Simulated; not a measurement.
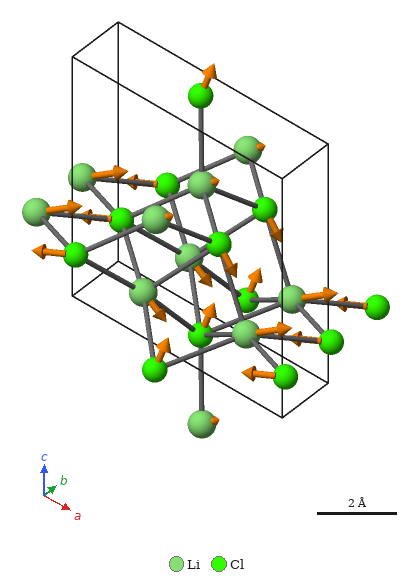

One vibrational mode of crystalline LiCl (a generated structure) at the zone centre. The orange arrows give the relative displacements of the atoms. The picture is a ball-and-stick view of the cell of the calculation, seen slightly off an axis.

Computed with DFT PBE, scalar-relativistic, plane waves, PAW. Set-up: plane-wave cutoff 420 eV; k-point mesh 4 × 6 × 4; occupations fixed; no spin polarisation.

Frequencies are those without the non-analytic (LO–TO) term.

Question: What mode is this, and where does it lie in the spectrum?

Answer: This is the A′ mode at 200 cm⁻¹, optical level 8 of 15, counted from below, infrared- and Raman-active by symmetry. The kinetic energy is shared as Cl 87 %, Li 13 %. Its infrared intensity is 1.8 (D/Å)²/amu.

The PBE phonon run behind this took 8.6 min on one thread of Arm Neoverse V1, with a peak memory of 0.97 GiB. The host was shared, so the time is rough. The program was a development build.
